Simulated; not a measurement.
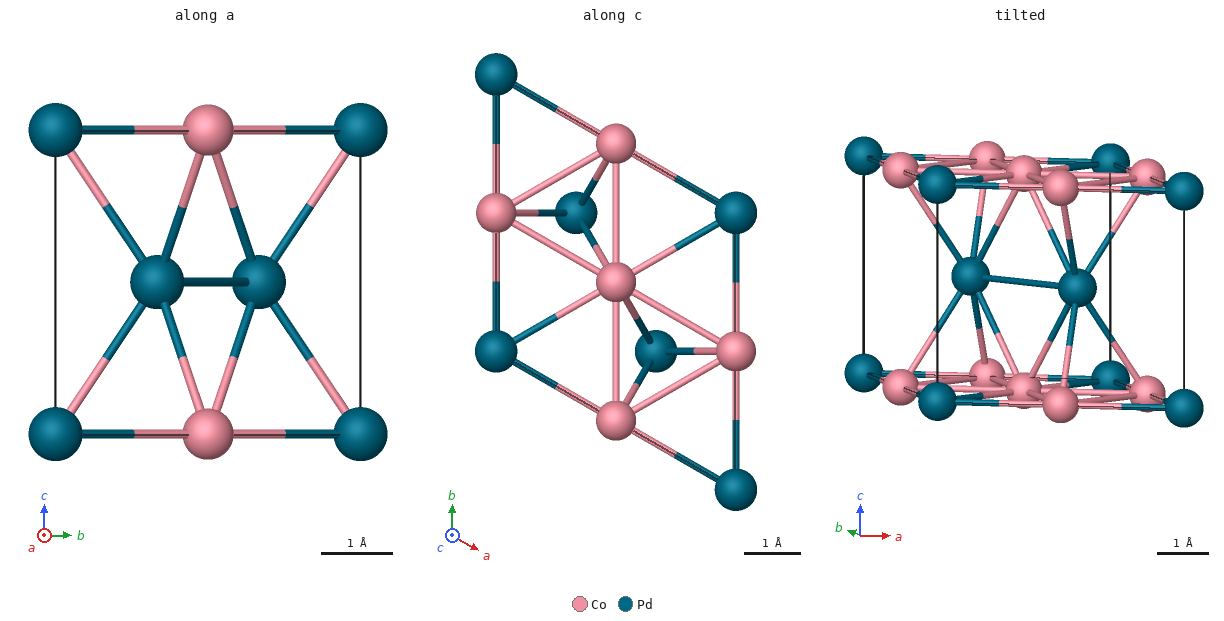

A ball-and-stick rendering, viewed along the a axis, along the c axis and slightly off an axis. The parallelepiped is the conventional unit cell.

Read off the composition.

CoPd. The cell holds 3 Co, 3 Pd, counting shared atoms by their share.

Give the crystal system and centring.

Primitive hexagonal.

What extended units do the bonds make?

The bonds build a three-dimensional framework.

The structure comes from a textbook structure type filled with these elements (whether it is the usual form wasn't checked). The final geometry of a relaxation with the program, DFT PBE, scalar-relativistic, plane waves, PAW is shown.

The PBE cell relaxation behind this (6 atoms in its input) took 5.4 min of wall time on one thread of Intel Xeon 6975P-C (Granite Rapids), with a peak memory of 1.2 GiB. The host was shared, and the program was a development build.
